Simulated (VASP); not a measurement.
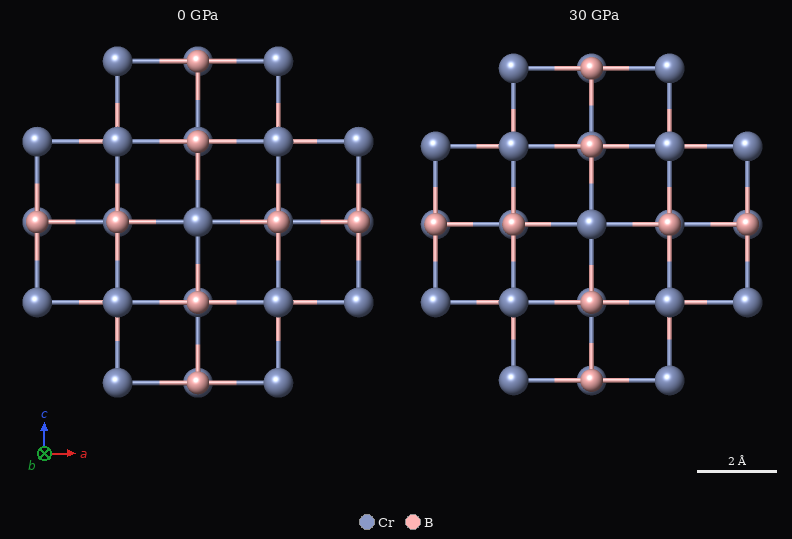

Crystalline CrB (a generated structure, set up in Fm-3m), relaxed (cell and atoms) at several target pressures. The picture shows the first and the last member. The picture is a ball-and-stick view of the conventional cell (4 times the calculation's cell), seen along the b axis. Lengths and directions refer to the drawn axes.

Computed with VASP 6.6.1: PBEsol, VASP PAW PBE potentials, recommended. Settings: plane-wave cutoff 600 eV; k-point mesh 8 × 8 × 8; occupations fermi-dirac; smearing width 0.05 eV; collinear spin.

```json
{"pressure (GPa)": "0", "volume (Å³/atom)": "8.745", "a (Å)": "4.120"}
{"pressure (GPa)": "2", "volume (Å³/atom)": "8.684", "a (Å)": "4.111"}
{"pressure (GPa)": "5", "volume (Å³/atom)": "8.597", "a (Å)": "4.097"}
{"pressure (GPa)": "10", "volume (Å³/atom)": "8.453", "a (Å)": "4.074"}
{"pressure (GPa)": "20", "volume (Å³/atom)": "?", "a (Å)": "?"}
{"pressure (GPa)": "30", "volume (Å³/atom)": "7.989", "a (Å)": "3.998"}
```

> One row is withheld. What does the calculation give there?

Murnaghan's form V = V₀(1 + B′P/B₀)^(−1/B′), with V₀ = 8.745 Å³ from the row at zero pressure, fits the other rows with B₀ = 278 GPa and B′ = 3.78 (largest miss 0.003 Å³). At 20 GPa it gives 8.745 × (1 + 3.78 × 20/278)^(−1/3.78) = 8.206 Å³ per atom. The calculation gives 8.209 Å³/atom (a = 4.035 Å). The estimate is 0.003 Å³/atom too low. From the first member to the last: B–Cr 2.060 → 1.999 Å.

The whole series:

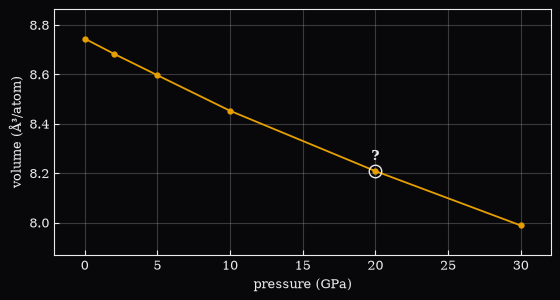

Time and hardware: 6 timed runs behind this (PBEsol cell relaxation; inputs of 2 atoms) took 46 to 90 s of wall time each (median 54 s), on one MPI rank of AMD EPYC 7R43 (Zen 3). Launch command: `mpirun -np 1 vasp_std > vasp.out`. The hosts were shared with other jobs.
